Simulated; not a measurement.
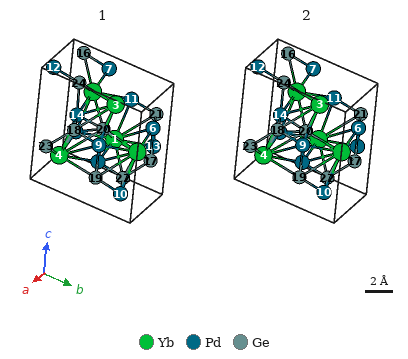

Two geometries of a defect cell of composition Yb5Ge9Pd10, drawn at one scale. One is the start of a relaxation, the other its converged end. Style: ball-and-stick. Shown: the cell of the calculation (origin shifted), slightly off an axis.

Computed with DFT PBE, scalar-relativistic, plane waves, PAW. (plane-wave cutoff 420 eV; k-point mesh 3 × 3 × 3; occupations gaussian; smearing width 0.05 eV; no spin polarisation; atoms relaxed in a fixed cell; force threshold 0.03 eV/Å; at most 40 steps)

Question: Which geometry has the lower energy?

Answer: Structure 1 is the relaxed one. Atoms near the defect were shaken at random by about 0.05 Å in each direction, so part of the fall in energy undoes that. Over 3 accepted moves (4 points after the start) the energy falls by 0.320 eV per cell of the calculation. Largest force component: 0.78 eV/Å at the start, 0.0068 eV/Å at the end. The line search rejected the trial step at point 2 of the run, counted from 0. The atom that moves furthest is a Ge atom (0.21 Å roughly along [1 1 2]). By element the largest moves are Ge 0.21 Å, Pd 0.18 Å, Yb 0.02 Å. The lattice vectors keep their values. Some distances before and after: Ge–Yb 3.859 → 4.046 Å, Ge–Yb 3.391 → 3.215 Å, Pd–Yb 3.464 → 3.305 Å, Ge–Pd 2.426 → 2.580 Å.

Limits of the set-up: 4f states are treated without a Hubbard U.

The PBE relaxation behind this (24 atoms in its input) took 2.1 min of wall time on 8 threads of Intel Xeon 6975P-C (Granite Rapids), with a peak memory of 5 GiB. Launch command: `dft run input.yaml --threads 8 --pin off --max-ram 14336MiB --backend cpu --events-out ev --progress --plain --runs-dir out`. The host was shared with other jobs. The program was a development build.
